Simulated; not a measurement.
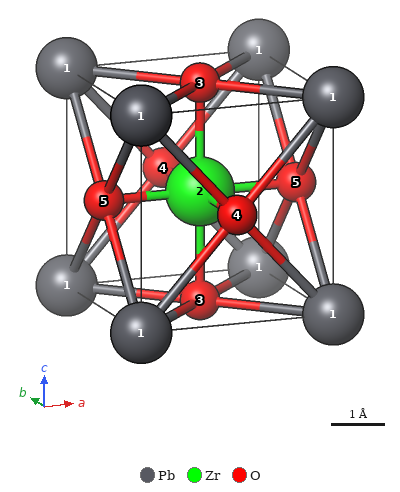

Fig. 1: The structure as given in the input (ball-and-stick view of the cell of the calculation, seen slightly off an axis; atoms are numbered from 1 in the order of the input).

Band-structure calculation of ZrPbO3

The run: band-structure calculation of ZrPbO3 (P4/mmm, 5 atoms in the cell). Method and program: DFT, r2SCAN, plane waves, PAW, no spin polarisation.

The structure was built on a prototype by a generator; it need not be a known phase. The geometry comes from this level: r2SCAN (a point of a series of strains). It belongs to a series of runs on one base structure; here: epitaxial_xy strain -5.0%. Figures and captions count atoms from 1; the log counts them from 0 in places.

Output
```
scf.n_extra_bands = 5 over 22 filled bands (N_el = 44.0): the run solves 27 bands
Engine: dft, x86_64-unknown-linux-gnu
Pseudopotentials: kind: paw
Pseudopotential: Pb, paw, valence charge 14, recommended cutoff 500 eV (meta_gga), Pb.paw
Pseudopotential: Zr, paw, valence charge 12, recommended cutoff 500 eV (meta_gga), Zr.paw
Pseudopotential: O, paw, valence charge 6, recommended cutoff 500 eV (meta_gga), O.paw
Functional definition: r2SCAN
  parameter k0 = 0.174
  parameter k1 = 0.065
  parameter a1 = 4.9479
  exchange = r2scan_x(k0 = k0, k1 = k1, a1 = a1)
  correlation = r2scan_c
Crystal: 5 atoms, lattice volume = 67.179 Å³
Basis set: ecut = 500 eV, 1695 PW (Γ), exchange–correlation on 120×120×128 points (64 copies of the dense FFT grid, shifted against one another)
Bands: 27, of which v1, the nominal top of the filled ones, is band 22 counted from 1 (21 counted from 0)
Symmetry: 16 space group operations
Space group: P4/mmm (ITA 123), of the structure as read, at distance tolerance 4.1e-5 Å
k-points: 40 of 216
Non-local potential: Pb, projectors of the file, l = 0: 2, l = 1: 2, l = 2: 2, l = 3: 2
Non-local potential: Zr, projectors of the file, l = 0: 3, l = 1: 2, l = 2: 2, l = 3: 2
Non-local potential: O, projectors of the file, l = 0: 2, l = 1: 2, l = 2: 1
PAW form: soft (Blöchl's): semilocal exchange-correlation on the pseudo side does not see the compensation charge
PAW frozen core: Pb, regenerated for the run's functional (the file was generated under x = pbe(κ = 0.804, μ = 0.2195149727645171), c = pbe(β = 0.06672455060314922))
PAW frozen core: Zr, regenerated for the run's functional (the file was generated under x = pbe(κ = 0.804, μ = 0.2195149727645171), c = pbe(β = 0.06672455060314922))
PAW frozen core: O, regenerated for the run's functional (the file was generated under x = pbe(κ = 0.804, μ = 0.2195149727645171), c = pbe(β = 0.06672455060314922))
PAW one-centre angular grid: Pb, 590 points (default); XC on 160 Gauss nodes
PAW one-centre angular grid: Zr, 590 points (default); XC on 160 Gauss nodes
PAW one-centre angular grid: O, 302 points (default); XC on 160 Gauss nodes
Initial density: superposition of atomic densities (neutral atoms: chi_scale 0, normalization atom), corrected by the library's trained network
Initial wavefunctions: pseudopotential atomic-orbital guess
Functional: x = r2scan, c = r2scan; τ floored in thin density (d = 2e-4 eV/Å³)
SCF iter   1: F=—  HF=-17826.542026 eV  |F-HF|=—  |Δ(HF+E_count)|=         —  Δρ=1.11e-2  dr2=9.03e-2  dr2_τ=2.76e-1  ethr=1.77e-3  ⟨swp⟩=4.9  Hψ=3990  notcnv=0  defer=100
preconditioner: auto → Resta (q_TF=auto, 2.543 Å⁻¹)  ε∞=4.0  [insulator: Δε(μ)=2.649 eV  Ē_g=17.084 eV  n_scr=18 (ndim 8)  ℏωp=29.4 eV  f_vac=0.000  ε∞_Penn≈4.0]
SCF iter   2: F=—  HF=-17826.620239 eV  |F-HF|=—  |Δ(HF+E_count)|=   7.82e-2  Δρ=5.25e-3  dr2=9.04e-3  dr2_τ=2.86e-3  ethr=2.05e-4  ⟨swp⟩=2.0  Hψ=2183  notcnv=0  defer=111
SCF iter   3: F=—  HF=-17826.619509 eV  |F-HF|=—  |Δ(HF+E_count)|=   7.30e-4  Δρ=1.97e-3  dr2=1.54e-3  dr2_τ=1.77e-4  ethr=2.05e-5  ⟨swp⟩=2.1  Hψ=2009  notcnv=0  defer=117
SCF iter   4: F=—  HF=-17826.619473 eV  |F-HF|=—  |Δ(HF+E_count)|=   3.60e-5  Δρ=4.29e-4  dr2=6.53e-5  dr2_τ=1.20e-5  ethr=3.51e-6  ⟨swp⟩=2.0  Hψ=1549  notcnv=0  defer=115
SCF iter   5: F=—  HF=-17826.619497 eV  |F-HF|=—  |Δ(HF+E_count)|=   2.38e-5  Δρ=1.66e-4  dr2=1.59e-5  dr2_τ=2.19e-6  ethr=1.48e-7  ⟨swp⟩=2.0  Hψ=1703  notcnv=0  defer=65
SCF iter   6: F=—  HF=-17826.619495 eV  |F-HF|=—  |Δ(HF+E_count)|=   1.78e-6  Δρ=5.20e-5  dr2=1.36e-6  dr2_τ=2.27e-7  ethr=3.62e-8  ⟨swp⟩=2.0  Hψ=1697  notcnv=0  defer=64
SCF iter   7: F=—  HF=-17826.619495 eV  |F-HF|=—  |Δ(HF+E_count)|=   3.43e-7  Δρ=1.63e-5  dr2=1.70e-7  dr2_τ=1.43e-8  ethr=3.09e-9  ⟨swp⟩=2.0  Hψ=1744  notcnv=0  defer=66
SCF iter   8: F=-17826.619495 eV  HF=-17826.619495 eV  |F-HF|=2.27e-9  |Δ(HF+E_count)|=   2.43e-9  Δρ=3.87e-6  dr2=9.08e-9  dr2_τ=3.24e-10  ethr=2.27e-10  ⟨swp⟩=14.6  Hψ=7977  notcnv=0
SCF 1 converged in 8 iterations: F = -17826.619495 eV  dr2 = 9.08e-9
  greatest PAW one-centre occupation: 0.994 electrons in one spin orbital (limit 2), on the Zr atom at site 1 (counted from 0), in its partial waves of l = 1
NSCF: frozen V_eff on 4 k-points
SCF converged after 8 iterations
Free energy (F): -17826.619495 eV
Harris-Foulkes:  -17826.619495 eV  (|F-HF|=2.27e-9)
Internal energy: -17826.619495 eV  (E = F + TS)
E sigma→0 (E₀):  -17826.619495 eV
Fermi energy:    10.593347 eV
--- Per-component energies (eV) ---
  E_band       = -111.242718
  E_kinetic    = 1160.144160
  E_local      = -2414.093893  (includes V_loc(G=0)·N_el)
  E_nonlocal   = 568.010865
  E_hartree    = 869.372341
  E_xc         = -590.874835
  E_vxc        = -681.849705  (∫ρ·V_xc dr)
  E_paw        = -13879.168556  (= ΣΔE_a)
  E_vpaw       = -525.636298  (= ΣTr[D̂ρ^β])
  E_aug_tail   = 0.003094  (compensation charges beyond the density's cutoff)
  E_vtau       = 43.432845  (kinetic-family band-sum trace: ∫τ·v_τ [+ j·A + Jᵃ·Aᵃ] dr)
  E_ewald      = -3540.717609
  E_core_change = 0.704938  (= ΣΔE_core)
  E_smearing   = -0.000000  (= −TS)
  E_closure    = 0.000000  (closes the sum)
  Σ components = -17826.619495   (vs F -17826.619495, Δ=0.00e0)
--- Forces (eV/Å), atoms counted from 1 ---
  atom   1  Pb    -0.00000000     0.00000000     0.00000000
  atom   2  Zr     0.00000000    -0.00000000    -0.00000000
  atom   3  O      0.00000000    -0.00000000    -0.00000000
  atom   4  O      0.00000000    -0.00000000    -0.00000000
  atom   5  O      0.00000000    -0.00000000     0.00000000
  max |Σ_I F_I| component: 6.21e-29 eV/Å
--- Stress (GPa, compression-positive) ---
       23.882342      -0.000000      -0.000000
       -0.000000      23.882342      -0.000000
       -0.000000      -0.000000      -0.009614
  P = ⅓ Tr σ = 15.9184 GPa (159.184 kbar)
--- Band table (eV; the first three rows and the last of 40) ---
  k-point 0: bands = ["-37.6915", "-15.3479", "-15.3479", "-15.1695", "-7.7557", "-7.4145", "-7.1425", "-5.8733", "-5.8733", "-5.8420", "-5.8331", "-5.7080", "4.2601", "7.2190", "7.8378", "7.8378", "8.9577", "9.1337", "9.1337", "9.6955", "10.1259", "10.1259", "14.6834", "14.6834", "14.8978", "17.3286", "18.0373"]
  k-point 1: bands = ["-37.6909", "-15.3469", "-15.3469", "-15.2344", "-7.7001", "-7.3962", "-6.9776", "-5.8763", "-5.8763", "-5.8643", "-5.8327", "-5.6940", "3.9377", "7.5079", "7.8585", "7.8585", "8.9244", "9.0033", "9.0033", "9.2305", "10.1031", "10.1031", "14.8998", "15.0738", "15.0738", "16.2066", "17.9426"]
  k-point 2: bands = ["-37.6896", "-15.3583", "-15.3448", "-15.3448", "-7.6154", "-7.3577", "-6.6283", "-5.9106", "-5.8825", "-5.8825", "-5.8321", "-5.6436", "3.4553", "7.0637", "7.8734", "7.8734", "8.7992", "8.7992", "8.8595", "9.5330", "10.0820", "10.0820", "14.5108", "14.9039", "15.7546", "15.7546", "17.8947"]
  k-point 39: bands = ["-37.6711", "-15.9062", "-15.9062", "-15.3806", "-6.5919", "-6.1527", "-6.1527", "-5.8404", "-5.8088", "-5.2605", "-5.1795", "-5.1795", "4.5677", "5.2055", "5.4208", "5.4208", "5.6383", "6.2449", "6.8961", "9.9942", "9.9942", "10.3764", "16.8437", "16.9042", "16.9042", "18.5118", "18.5118"]
```

File bands.tsv
```
# k_distance	band_0	band_1	band_2	band_3	band_4	band_5	band_6	band_7	band_8	band_9	band_10	band_11	band_12	band_13	band_14	band_15	band_16	band_17	band_18	band_19	band_20	band_21	band_22	band_23	band_24	band_25	band_26
# fermi_ev = 10.593347
# lock_threshold_ev = 1e-6
# [0, 0, 0] at k_distance = 0.000000
# [0, 0.5, 0] at k_distance = 0.795027
# [0.5, 0.5, 0] at k_distance = 1.590054
# [0.5, 0.5, 0.5] at k_distance = 2.320273
# levels_relative_to = fermi_ev
# free_energy_ev = -17826.619495
# largest_residual_norms_ev = 8.549e-4 1.499e-4 1.345e-3 1.754e-4 4.124e-4 2.957e-4 1.155e-3 1.760e-4 1.219e-3 1.373e-3 1.140e-3 4.186e-4 5.892e-4 9.544e-4 7.297e-4 7.581e-4 1.164e-3 6.486e-4 6.887e-4 1.035e-3 2.474e-4 2.427e-4 7.756e-4 1.760e-3 1.955e-3 2.482e-3 2.546e-3
0.000000	-48.284885	-25.941271	-25.941271	-25.762879	-18.349041	-18.007886	-17.735818	-16.466599	-16.466599	-16.435301	-16.426403	-16.301358	-6.333281	-3.374390	-2.755505	-2.755505	-1.635602	-1.459667	-1.459667	-0.897821	-0.467418	-0.467418	4.090007	4.090007	4.304454	6.735244	7.443926
0.795027	-48.275878	-26.524835	-25.927361	-25.748206	-18.078036	-17.545357	-16.606769	-16.521194	-16.496809	-16.463343	-16.463302	-15.964520	-7.383251	-4.679789	-3.432414	-3.043135	-2.232167	-1.779844	-1.677064	-0.961037	-0.529634	0.000000	2.557062	4.159920	5.397794	5.890182	7.537331
1.590054	-48.266965	-26.503957	-26.503957	-25.731926	-17.850942	-16.501537	-16.501537	-16.476646	-16.404048	-16.088919	-16.088919	-16.083738	-7.575225	-4.962566	-4.242787	-3.040347	-3.040347	-2.907453	-2.907453	-2.405070	-1.347137	-0.194635	4.306764	5.237770	5.237770	6.948558	6.948558
2.320273	-48.264438	-26.499578	-26.499578	-25.973970	-17.185253	-16.746058	-16.746058	-16.433747	-16.402106	-15.853822	-15.772821	-15.772821	-6.025606	-5.387867	-5.172503	-5.172503	-4.955091	-4.348493	-3.697200	-0.599131	-0.599131	-0.216956	6.250370	6.310881	6.310881	7.918446	7.918446
```

File rho_z.tsv
```
# z_ang	rho[e/angstrom^3]
# format = dft-planar-average/11
# lattice	3.951554681	0.000000000	0.000000000
# lattice	0.000000000	3.951554681	0.000000000
# lattice	0.000000000	0.000000000	4.302261755
# sites	5
# site	82	0.000000000	0.000000000	0.000000000
# site	40	1.975777340	1.975777340	2.151130877
# site	8	1.975777340	1.975777340	0.000000000
# site	8	1.975777340	0.000000000	2.151130877
# site	8	0.000000000	1.975777340	2.151130877
0.000000	1.158857e0
0.134446	1.098699e0
0.268891	9.371339e-1
0.403337	7.248877e-1
0.537783	5.207826e-1
0.672228	3.611022e-1
0.806674	2.533569e-1
0.941120	1.926051e-1
1.075565	1.730732e-1
1.210011	1.949453e-1
1.344457	2.691502e-1
1.478902	4.092737e-1
1.613348	6.237413e-1
1.747794	8.960978e-1
1.882240	1.166830e0
2.016685	1.362130e0
2.151131	1.432488e0
2.285577	1.362130e0
2.420022	1.166830e0
2.554468	8.960978e-1
2.688914	6.237413e-1
2.823359	4.092737e-1
2.957805	2.691502e-1
3.092251	1.949453e-1
3.226696	1.730732e-1
3.361142	1.926051e-1
3.495588	2.533569e-1
3.630033	3.611022e-1
3.764479	5.207826e-1
3.898925	7.248877e-1
4.033370	9.371339e-1
4.167816	1.098699e0
```

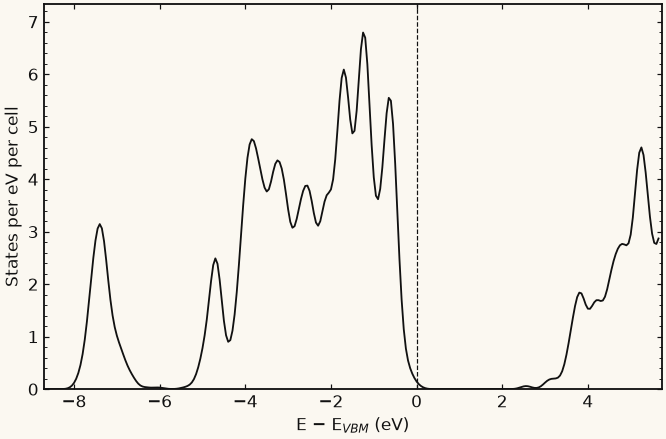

Fig. 2: Density of states (the curve is built from the levels of the k mesh with Gaussians 0.3 eV wide, which also blur the band edges), with energies from the valence-band top. There is a gap of 2.56 eV on the k-point mesh. Small ripples come from the finite k-point mesh.

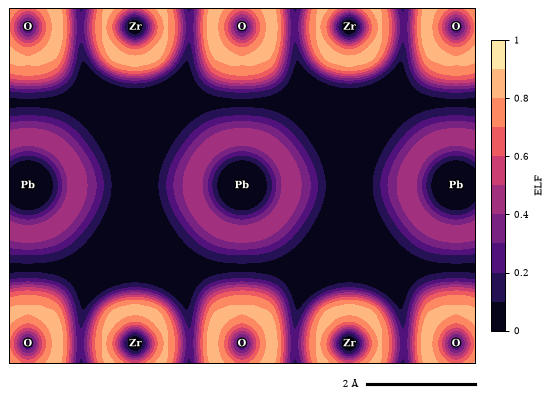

Fig. 3: Electron localisation function on the (101) plane of the conventional cell. The section cuts through Pb, Zr and O sites. Zr–O (1.98 Å): the ELF peaks at about 0.85 in the valence shell of O, 0.6 Å from its nucleus, and drops to about 0.25 between the two atoms. The strong features right at Zr lie inside the PAW spheres (semicore, d or f shells) and say nothing about bonding. The plotted fields are those of the smooth pseudo-waves, so they aren't physical inside the PAW spheres.

This output came from the following input.

The input
```yaml
crystal:
  lattice:
    - [3.9515546807, 0.0, 0.0]
    - [0.0, 3.9515546807, 0.0]
    - [0.0, 0.0, 4.3022617547]
  atoms:
    - { symbol: Pb, position: [0.0, 0.0, 0.0] }
    - { symbol: Zr, position: [0.5, 0.5, 0.5] }
    - { symbol: O, position: [0.5, 0.5, 0.0] }
    - { symbol: O, position: [0.5, 0.0, 0.5] }
    - { symbol: O, position: [0.0, 0.5, 0.5] }
kpoints:
  mp_grid: { grid: [6, 6, 6] }
  band_path:
    path: [[0.0, 0.0, 0.0], [0.0, 0.5, 0.0], [0.5, 0.5, 0.0], [0.5, 0.5, 0.5]]
    npoints: 1
hamiltonian:
  xc: r2scan
scf:
  occupations: { method: fixed }
  n_extra_bands: 5
output:
  forces: true
  stress: true
  eigenvalues: true
  write_density: true
  write_potential: true
  elf: true
  volumetric_format: npy
```

Run as:
```bash
dft run input.yaml --threads 4 --pin off --max-ram 4608MiB --backend cpu --events-out ev --progress --plain --runs-dir out
```

Results in brief

| quantity | value |
| --- | --- |
| outcome | converged |
| space group (tolerance 0.01 Å) | P4/mmm (123) |
| electrons treated | 44 |
| free energy | −17826.6195 eV |
| Fermi energy | 10.593 eV |
| gap on the k-point mesh | 2.56 eV |
| pressure | 15.92 GPa |
| largest force (length of the vector) | under 0.001 eV/Å |
| hardware | 4 threads of Intel Xeon @ 2.50GHz (Skylake/Cascade Lake), 189 GiB of memory available, shared host |
| wall time | 9.5 s (CPU time 24 s) |
| peak memory | 0.58 GiB |

Remarks

Spin–orbit coupling is left out, which matters for Pb.
